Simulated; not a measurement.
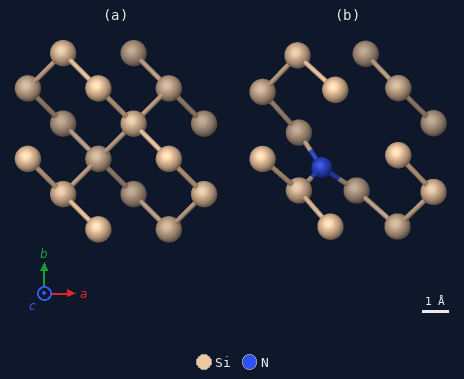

Left: perfect Si. Right: the same region with a pair of point defects, after relaxing the atoms in a supercell of 64 sites. Style: ball-and-stick. Shown: the atoms within 4.6 Å of one point, in a slice 4.2 Å thick across the line of sight, along the c axis.

Level of theory: DFT, PBEsol, PAW, plane waves. Settings: plane-wave cutoff 420 eV; k-point mesh 1 × 1 × 1; mesh shifted by (0.25, 0.25, 0.25); collinear spin. Fermi-Dirac smearing of 0.01 eV. The axes drawn are those of the host's conventional cell.

What kind of defect was made?

Answer. A silicon atom is replaced by nitrogen and a silicon atom is taken out (a vacancy), the two sites 2.4 Å apart.

The charge state of the cell is 0.

How does the lattice respond?

Answer. In the host the Si atom has 4 Si at 2.35 Å; the N atom ends with 3 Si at 1.83 to 1.84 Å. Around the empty Si site the host had 4 Si at 2.35 Å; after relaxation the nearest atoms are 3 Si at 2.19 to 2.23 Å. Of the host's atoms, a silicon atom moves furthest from its site, by 0.40 Å. The N atom itself moves about 0.58 Å from where it was put, the exact value depending on how a shift of the host is counted. The cell's net moment is 1.00 μB.

Run time: the PBEsol relaxation behind this (63 atoms in its input) took 2.3 min of wall time on 7 threads of Arm Neoverse V2. The machine was shared, so the time is rough. The program was a development build.
